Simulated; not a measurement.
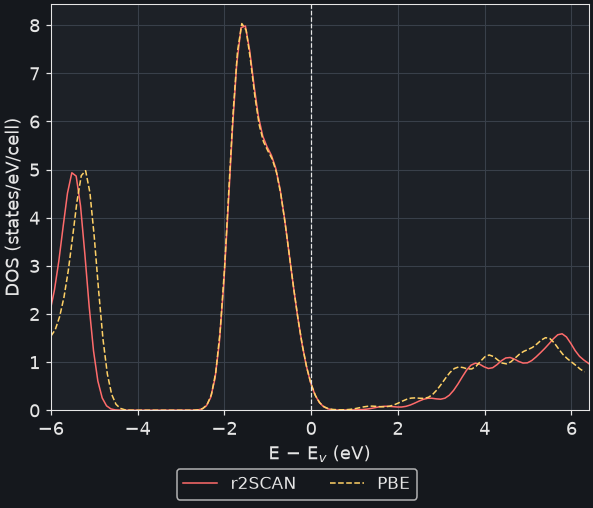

Total densities of states of CuCl (zincblende type before straining), space group R3m, 2 atoms in the primitive cell, relaxed with r2SCAN, then under −1.5 % epitaxial 111 strain (a = 3.732 Å, c = 9.460 Å (hexagonal axes)), by two methods on the same cell. The DOS curves are built from the levels of the k mesh with Gaussians 0.55 eV wide, which also blur the band edges; ripples of that width can come from the mesh. Each is counted from its own valence-band top.

**What changes from one method to the other?**

r2SCAN gives a gap of 0.97 eV and PBE gives a gap of 0.60 eV.

Settings. r2SCAN: built-in PAW set, no spin polarisation, no spin-orbit coupling, 8×8×8 k mesh, 500 eV cutoff, fixed occupations. PBE: built-in PAW set, no spin polarisation, no spin-orbit coupling, 8×8×8 k mesh, 420 eV cutoff, Fermi-Dirac smearing of 0.02 eV.

Gaps are the smallest over all k points computed. LDA, GGA and most meta-GGA functionals understate gaps. r2SCAN: the PAW data sets were made with another functional.

Wall times with 2 atoms in the input: PBE single point, 1.3 s; r2SCAN single point, 2.6 s. They ran on 4 threads of Arm Neoverse V2. The times give a sense of scale, and aren't a controlled comparison. The hosts were shared with other jobs. The program was a development build.
